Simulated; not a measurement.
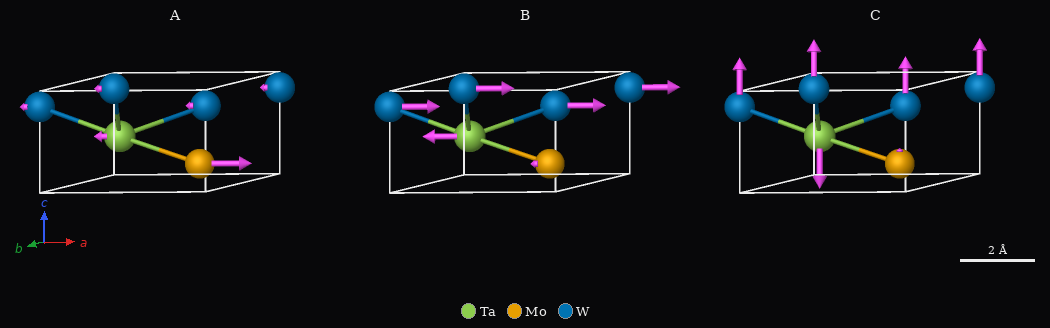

Three optical modes of a crystal of TaMoW (a generated structure) at the zone centre, in no order (one member of each degenerate set). The pink arrows are the displacements of the atoms (eigenvector over the root of the mass), of arbitrary overall length and sign. Style: ball-and-stick. Shown: the cell of the calculation, from a free direction.

The calculation used DFT PBE, scalar-relativistic, plane waves, PAW. Settings: plane-wave cutoff 420 eV; k-point mesh 12 × 12 × 16; occupations fermi dirac; smearing width 0.15 eV; no spin polarisation.

The frequencies depend somewhat on the k-mesh and the smearing.

Rank the modes by frequency, softest first.

Answer. C (143 cm⁻¹), B (177 cm⁻¹), A (215 cm⁻¹). C, A₁: The Ta sublattice moves against the W and Mo sublattices, along c; the kinetic energy is shared as Ta 53 %, W 47 %. B, E: The W sublattice moves against the Ta and Mo sublattices, along a; the kinetic energy is shared as W 54 %, Ta 45 %, Mo 1 %. A, E: The Mo sublattice moves against the Ta and W sublattices, along a; the kinetic energy is shared as Mo 78 %, Ta 16 %, W 6 %. The crystal is metallic in this run.

Timing: the PBE phonon run behind this took 19 min of wall time on one thread of AMD EPYC 7R43 (Zen 3), with a peak memory of 1.9 GiB. The command was `dft run input.yaml --threads 1 --pin off --max-ram 2560MiB --backend cpu --events-out ev --progress --plain --runs-dir out`. The host was shared, and the program was a development build.
